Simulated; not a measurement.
## Ge3N: band-structure calculation

- system: Ge3N (P6₃/mcm, 8 atoms in the cell)
- method: DFT PBE, scalar-relativistic, plane waves, PAW, no spin polarisation

The structure was made by a generator, so it may or may not be a known phase. Figures and captions count atoms from 1; the log counts them from 0 in places.

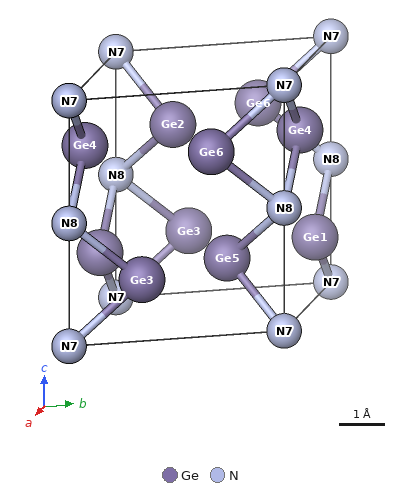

Figure 1. The structure (ball-and-stick view of the cell of the calculation, seen slightly off an axis; atoms are numbered from 1 in the order of the input). An atom can appear more than once, as a periodic image. Near neighbours in the periodic cell (some may lie outside the picture): Ge has 2 N at 2.25 Å; N has 6 Ge at 2.25 Å.

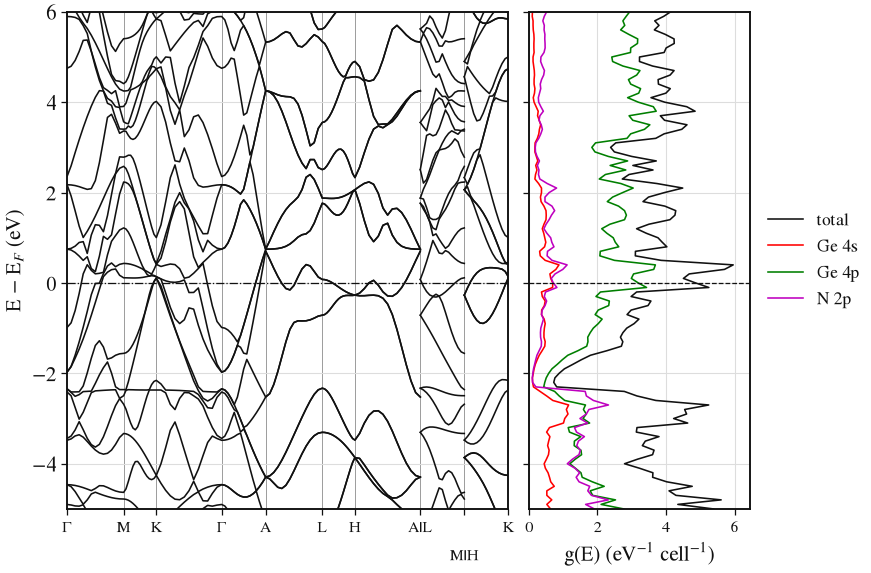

Figure 2. Band structure along Γ–M–K–Γ–A–L–H–A|L–M|H–K and density of states (projected on Löwdin-orthogonalised atomic shells), with energies from the Fermi level. Bands cross the Fermi level: a metal at this level of theory.

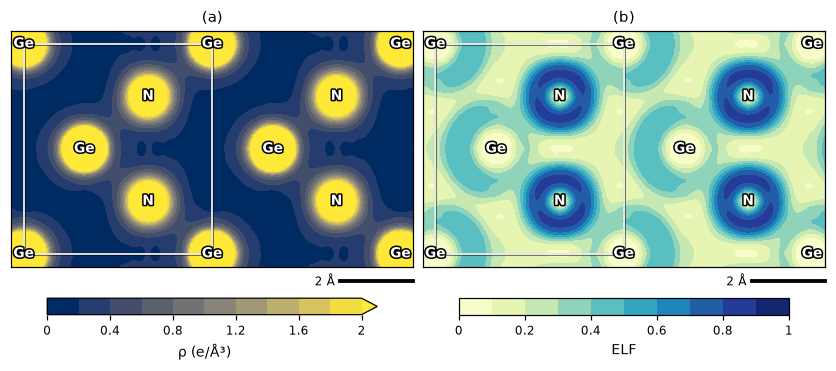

Figure 3. (a) valence charge density (pseudo); (b) electron localisation function on the (100) plane of the conventional cell. The section cuts through Ge and N sites. Ge–N (2.25 Å): ρ is about 0.43 e/Å³ halfway; the ELF is about 0.40 at the midpoint. Away from the nuclei the density in this plane falls to 0.06 e/Å³ at its lowest. The plotted fields are those of the smooth pseudo-waves, so they aren't physical inside the PAW spheres.

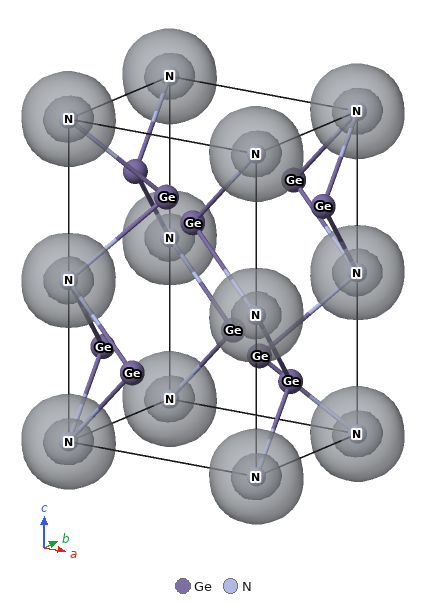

Figure 4. Isosurface of the ELF at 0.7 (grey), seen slightly off an axis. Only the valence region is drawn (cores and ρ < 0.01 e/Å³ removed). Sticks mark near contacts. The outline is the cell set on symmetry axes. Profiles from the grid: Ge–N (2.25 Å): the ELF is about 0.40 at the midpoint.

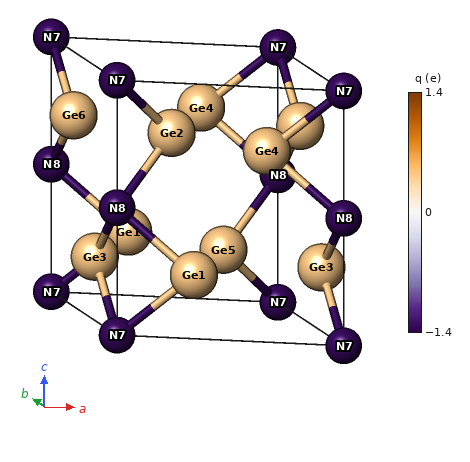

Figure 5. Bader charges, as the colour of each atom (ball-and-stick view of the cell of the calculation, seen slightly off an axis; atoms are numbered from 1 in the order of the input). By element: Ge +0.44 and N −1.31 e.

The input and output of the run follow.

The input:
```yaml
crystal:
  lattice:
    - [5.1373827163, 0.0, 0.0]
    - [-2.5686913582, 4.4491039413, 0.0]
    - [0.0, 0.0, 5.7230465459]
  atoms:
    - { symbol: Ge, position: [0.3390044759, 0.0, 0.25] }
    - { symbol: Ge, position: [0.3390044759, 0.3390044759, 0.75] }
    - { symbol: Ge, position: [0.0, 0.3390044759, 0.25] }
    - { symbol: Ge, position: [0.6609955241, 0.0, 0.75] }
    - { symbol: Ge, position: [0.6609955241, 0.6609955241, 0.25] }
    - { symbol: Ge, position: [0.0, 0.6609955241, 0.75] }
    - { symbol: "N", position: [0.0, 0.0, 0.0] }
    - { symbol: "N", position: [0.0, 0.0, 0.5] }
basis:
  ecutwfc: 420
kpoints:
  mp_grid: { grid: [12, 12, 8] }
  band_path:
    path:
      - [[0.0, 0.0, 0.0], [0.5, 0.0, 0.0], [0.33333333, 0.33333333, 0.0], [0.0, 0.0, 0.0], [0.0, 0.0, 0.5], [0.5, 0.0, 0.5], [0.33333333, 0.33333333, 0.5], [0.0, 0.0, 0.5]]
      - [[0.5, 0.0, 0.5], [0.5, 0.0, 0.0]]
      - [[0.33333333, 0.33333333, 0.5], [0.33333333, 0.33333333, 0.0]]
    npoints: 14
hamiltonian:
  xc: pbe
scf:
  occupations: { method: gaussian, width: 0.1 }
  n_extra_bands: 20
output:
  forces: true
  stress: true
  eigenvalues: true
  populations: true
  dos: { projected: true, de: 0.02, nscf_kmesh: { grid: [15, 15, 10] } }
  bader: true
  write_density: true
  write_potential: true
  elf: true
  volumetric_format: npy
```

Run as:
```bash
dft run input.yaml --threads 1 --pin off --max-ram 2560MiB --backend cpu --events-out ev --progress --plain --runs-dir out
```

Output:
```
scf.n_extra_bands = 20 over 47 filled bands (N_el = 94.0): the run solves 67 bands
Engine: dft, x86_64-unknown-linux-gnu
Pseudopotentials: kind: paw
Pseudopotential: Ge, paw, valence charge 14, recommended cutoff 420 eV (normal), Ge.paw
Pseudopotential: N, paw, valence charge 5, recommended cutoff 420 eV (normal), N.paw
Functional definition: PBE
  parameter kappa = 0.804
  parameter beta = 0.06672455060314922
  exchange = pbe_x(kappa = kappa, mu = beta*pi^2/3)
  correlation = pbe_c(beta = beta)
Crystal: 8 atoms, lattice volume = 130.810 Å³
Basis set: ecut = 420 eV, 2581 PW (Γ), exchange–correlation on 72×72×80 points (8 copies of the dense FFT grid, shifted against one another)
Bands: 67, of which v1, the nominal top of the filled ones, is band 47 counted from 1 (46 counted from 0)
Symmetry: 24 space group operations
Space group: P63/mcm (ITA 193), of the structure as read, at distance tolerance 5.1e-5 Å
k-points: 95 of 1152
Non-local potential: Ge, projectors of the file, l = 0: 2, l = 1: 2, l = 2: 3, l = 3: 1
Non-local potential: N, projectors of the file, l = 0: 2, l = 1: 2, l = 2: 1
PAW form: soft (Blöchl's): semilocal exchange-correlation on the pseudo side does not see the compensation charge
PAW one-centre angular grid: Ge, 590 points (default); XC on 64 Gauss nodes
PAW one-centre angular grid: N, 110 points (default); XC on 64 Gauss nodes
Initial density: superposition of atomic densities (neutral atoms: chi_scale 0, normalization atom), corrected by the library's trained network
Initial wavefunctions: pseudopotential atomic-orbital guess
Functional: x = pbe(κ = 0.804, μ = 0.2195149727645171), c = pbe(β = 0.06672455060314922)
SCF iter   1: F=—  HF=-26532.289456 eV  |F-HF|=—  |Δ(HF+E_count)|=         —  Δρ=2.26e-3  dr2=7.10e-3  ethr=1.77e-3  ⟨swp⟩=5.0  Hψ=23241  notcnv=0  defer=318
preconditioner: auto → Kerker (q_TF=auto, 2.582 Å⁻¹)  [metal: Δε(μ)=0.004 eV  Ē_g=23.584 eV  σ=0.100 eV  W_gap=0.02  n_scr=28 (ndim 8)  ℏωp=31.5 eV  f_vac=0.000  D(μ)=5.64/eV (n_scr^D=52)]
SCF iter   2: F=—  HF=-26532.287388 eV  |F-HF|=—  |Δ(HF+E_count)|=   2.07e-3  Δρ=1.40e-3  dr2=3.36e-3  ethr=7.55e-6  ⟨swp⟩=1.0  Hψ=7410  notcnv=0  defer=401
SCF iter   3: F=—  HF=-26532.287086 eV  |F-HF|=—  |Δ(HF+E_count)|=   3.01e-4  Δρ=3.91e-4  dr2=1.13e-4  ethr=3.57e-6  ⟨swp⟩=3.0  Hψ=9915  notcnv=0  defer=401
SCF iter   4: F=—  HF=-26532.286944 eV  |F-HF|=—  |Δ(HF+E_count)|=   1.42e-4  Δρ=2.13e-4  dr2=2.83e-5  ethr=1.20e-7  ⟨swp⟩=2.0  Hψ=9645  notcnv=0  defer=401
SCF iter   5: F=—  HF=-26532.287006 eV  |F-HF|=—  |Δ(HF+E_count)|=   6.17e-5  Δρ=4.88e-5  dr2=3.57e-6  ethr=3.01e-8  ⟨swp⟩=2.0  Hψ=9632  notcnv=0  defer=401
SCF iter   6: F=—  HF=-26532.287005 eV  |F-HF|=—  |Δ(HF+E_count)|=   1.10e-6  Δρ=1.51e-5  dr2=3.35e-7  ethr=3.80e-9  ⟨swp⟩=2.0  Hψ=9609  notcnv=0  defer=401
SCF iter   7: F=-26532.287005 eV  HF=-26532.287005 eV  |F-HF|=5.34e-9  |Δ(HF+E_count)|=   3.46e-8  Δρ=2.69e-6  dr2=1.47e-8  ethr=1.06e-10  ⟨swp⟩=12.2  Hψ=40329  notcnv=0
SCF 1 converged in 7 iterations: F = -26532.287005 eV  dr2 = 1.47e-8
  greatest PAW one-centre occupation: 0.998 electrons in one spin orbital (limit 2), on the Ge atom at site 4 (counted from 0), in its partial waves of l = 2
NSCF: frozen V_eff on 129 k-points
NSCF: frozen V_eff on 162 k-points
SCF converged after 7 iterations
Free energy (F): -26532.287005 eV
Harris-Foulkes:  -26532.287005 eV  (|F-HF|=5.34e-9)
Internal energy: -26532.258673 eV  (E = F + TS)
E sigma→0 (E₀):  -26532.272839 eV
Entropy (-TS):   -0.028331 eV (-3.541 meV/atom)
Fermi energy:    10.779177 eV
--- Per-component energies (eV) ---
  E_band       = -708.431799
  E_kinetic    = 912.172025
  E_local      = -13444.149433  (includes V_loc(G=0)·N_el)
  E_nonlocal   = 2583.377734
  E_hartree    = 5823.999366
  E_xc         = -571.113455
  E_vxc        = -536.336947  (∫ρ·V_xc dr)
  E_paw        = -12349.203649  (= ΣΔE_a)
  E_vpaw       = -1871.496381  (= ΣTr[D̂ρ^β])
  E_aug_tail   = 0.002396  (compensation charges beyond the density's cutoff)
  E_ewald      = -9487.343657
  E_smearing   = -0.028331  (= −TS)
  E_closure    = 0.000000  (closes the sum)
  Σ components = -26532.287005   (vs F -26532.287005, Δ=0.00e0)
--- Forces (eV/Å), atoms counted from 1 ---
  atom   1  Ge    -0.00346082    -0.00000000     0.00000000
  atom   2  Ge    -0.00173041    -0.00299716     0.00000000
  atom   3  Ge     0.00173041    -0.00299716     0.00000000
  atom   4  Ge     0.00346082     0.00000000    -0.00000000
  atom   5  Ge     0.00173041     0.00299716    -0.00000000
  atom   6  Ge    -0.00173041     0.00299716    -0.00000000
  atom   7  N      0.00000000    -0.00000000     0.00000000
  atom   8  N      0.00000000    -0.00000000    -0.00000000
  max |Σ_I F_I| component: 1.02e-16 eV/Å
--- Stress (GPa, compression-positive) ---
       -0.021879       0.000000       0.000000
       -0.000000      -0.021879       0.000000
        0.000000       0.000000      -0.048418
  P = ⅓ Tr σ = -0.0307 GPa (-0.307 kbar)
--- Band table (eV; the first three rows and the last of 95) ---
  k-point 0: bands = ["-14.3213", "-14.3176", "-14.3036", "-14.2912", "-14.2775", "-14.2775", "-14.2765", "-14.2765", "-14.2734", "-14.2734", "-14.2688", "-14.2688", "-14.2537", "-14.2533", "-14.2510", "-14.2510", "-14.2503", "-14.2503", "-14.2499", "-14.2437", "-14.2437", "-14.2353", "-14.2343", "-14.2295", "-14.2292", "-14.2292", "-14.2273", "-14.2273", "-14.2250", "-14.2250", "-5.9387", "-3.7548", "-0.0098", "0.7634", "2.6801", "2.6801", "4.5133", "4.5133", "5.8770", "6.3161", "6.3161", "7.2968", "7.3389", "8.3664", "8.4366", "8.4366", "8.8049", "8.8049", "9.7937", "11.5272", "11.5272", "12.9528", "12.9528", "13.1338", "15.5306", "16.6752", "16.9384", "16.9384", "17.9575", "17.9575", "18.1735", "19.9301", "19.9434", "19.9434", "22.9655", "22.9655", "23.2584"]
  k-point 1: bands = ["-14.3190", "-14.3171", "-14.3041", "-14.2898", "-14.2791", "-14.2791", "-14.2781", "-14.2781", "-14.2730", "-14.2730", "-14.2712", "-14.2712", "-14.2584", "-14.2548", "-14.2481", "-14.2481", "-14.2478", "-14.2478", "-14.2473", "-14.2429", "-14.2429", "-14.2356", "-14.2341", "-14.2297", "-14.2296", "-14.2296", "-14.2276", "-14.2276", "-14.2253", "-14.2253", "-5.8844", "-3.9031", "0.1559", "0.7964", "2.7388", "2.7388", "4.4705", "4.4705", "5.5744", "6.1843", "6.1843", "7.3598", "7.8482", "8.0126", "8.1590", "8.1590", "9.1192", "9.1192", "9.6298", "11.9176", "11.9176", "12.8815", "12.8815", "13.4794", "15.8320", "15.9170", "16.8100", "16.8100", "18.0118", "18.0627", "18.0627", "19.7548", "19.7548", "20.6574", "22.3574", "22.3574", "22.8219"]
  k-point 2: bands = ["-14.3155", "-14.3127", "-14.3052", "-14.2858", "-14.2831", "-14.2831", "-14.2806", "-14.2806", "-14.2740", "-14.2740", "-14.2731", "-14.2731", "-14.2670", "-14.2590", "-14.2445", "-14.2429", "-14.2429", "-14.2425", "-14.2425", "-14.2408", "-14.2408", "-14.2366", "-14.2335", "-14.2309", "-14.2309", "-14.2302", "-14.2285", "-14.2285", "-14.2262", "-14.2262", "-5.7231", "-4.2632", "0.5305", "0.8840", "2.9122", "2.9122", "4.2921", "4.2921", "5.2034", "6.0420", "6.0420", "7.2012", "7.5468", "7.5817", "7.5817", "8.8727", "9.2253", "9.8444", "9.8444", "12.6180", "12.6180", "12.8516", "12.8516", "14.2693", "14.4932", "16.4737", "16.4737", "16.6490", "17.5655", "18.2793", "18.2793", "19.2924", "19.2924", "21.3862", "21.3862", "21.4572", "21.4572"]
  k-point 94: bands = ["-14.3170", "-14.3170", "-14.3115", "-14.3115", "-14.3115", "-14.3115", "-14.2991", "-14.2991", "-14.2804", "-14.2804", "-14.2804", "-14.2804", "-14.2466", "-14.2466", "-14.2466", "-14.2466", "-14.2456", "-14.2456", "-14.2385", "-14.2385", "-14.2385", "-14.2385", "-14.2376", "-14.2376", "-14.2077", "-14.2077", "-14.2017", "-14.2017", "-14.2017", "-14.2017", "-4.8733", "-4.8733", "1.0925", "1.0925", "1.0925", "1.0925", "3.4214", "3.4214", "6.9148", "6.9148", "6.9148", "6.9148", "7.3019", "7.3019", "10.5095", "10.5095", "10.5095", "10.5095", "12.8435", "12.8435", "12.8435", "12.8435", "13.1108", "13.1108", "15.3418", "15.3418", "15.6806", "15.6806", "17.2111", "17.2111", "17.2111", "17.2111", "19.1711", "19.1711", "19.1711", "19.1711", "21.6047"]
--- Löwdin populations: 8 sites ---
  site symbol       q [e]
     0     Ge     13.7346
     1     Ge     13.7346
     2     Ge     13.7346
     3     Ge     13.7346
     4     Ge     13.7346
     5     Ge     13.7346
     6      N      5.6664
     7      N      5.6664
  spilling = 0.002762 (of n_electrons = 94.000000)
--- Bader charges: 8 sites ---
  site symbol  charge [e]  shift [e]
     0     Ge      0.4355     0.0004
     1     Ge      0.4355     0.0004
     2     Ge      0.4355     0.0004
     3     Ge      0.4356     0.0004
     4     Ge      0.4356     0.0004
     5     Ge      0.4355     0.0004
     6      N     -1.3066     0.0013
     7      N     -1.3066     0.0013
  estimated error of the sums over rays = 3.3e-4 e
```

File bader_charges.tsv:
```
# site	symbol	x_ang	y_ang	z_ang	partial_charge_e	electrons	volume_ang3	relative_density_drop	shared_charge_e	partial_wave_shift_e
# quadrature_error_electrons = 3.3e-4
0	Ge	1.7416	0.0000	1.4308	0.43552	31.56448	17.94	-	0.43552	0.00043
1	Ge	0.8708	1.5083	4.2923	0.43554	31.56446	17.94	-	0.43554	0.00043
2	Ge	-0.8708	1.5083	1.4308	0.43551	31.56449	17.94	-	0.43551	0.00043
3	Ge	3.3958	0.0000	4.2923	0.43557	31.56443	17.94	-	0.43557	0.00043
4	Ge	1.6979	2.9408	1.4308	0.43556	31.56444	17.94	-	0.43556	0.00043
5	Ge	-1.6979	2.9408	4.2923	0.43554	31.56446	17.94	-	0.43554	0.00043
6	N	0.0000	0.0000	0.0000	-1.30661	8.30661	11.59	-	-1.30661	0.00130
7	N	0.0000	0.0000	2.8615	-1.30662	8.30662	11.59	-	-1.30662	0.00130
```

File populations.tsv:
```
# site	symbol	l	j	q
# orbitals = lowdin
# n_electrons = 94.000000
# spilling = 0.002762
0	Ge	0_4S	-	1.664241
0	Ge	1_4P	-	2.071899
0	Ge	2_3D	-	9.998456
1	Ge	0_4S	-	1.664241
1	Ge	1_4P	-	2.071899
1	Ge	2_3D	-	9.998456
2	Ge	0_4S	-	1.664241
2	Ge	1_4P	-	2.071899
2	Ge	2_3D	-	9.998456
3	Ge	0_4S	-	1.664241
3	Ge	1_4P	-	2.071899
3	Ge	2_3D	-	9.998456
4	Ge	0_4S	-	1.664241
4	Ge	1_4P	-	2.071899
4	Ge	2_3D	-	9.998456
5	Ge	0_4S	-	1.664241
5	Ge	1_4P	-	2.071899
5	Ge	2_3D	-	9.998456
6	N	0_2S	-	1.725330
6	N	1_2P	-	3.941072
7	N	0_2S	-	1.725330
7	N	1_2P	-	3.941072
```

Key numbers:

| quantity | value |
| --- | --- |
| outcome | converged |
| space group (tolerance 0.01 Å) | P6₃/mcm (193) |
| electrons treated | 94 |
| free energy | −26532.2870 eV |
| Fermi energy | 10.779 eV |
| gap on the k-point mesh | none (metallic) |
| pressure | −0.03 GPa |
| largest force (length of the vector) | 0.003 eV/Å |
| hardware | 1 thread of Intel Xeon @ 2.70GHz, 189 GiB of memory available, shared host |
| wall time | 3.8 min |
| peak memory | 1.1 GiB |
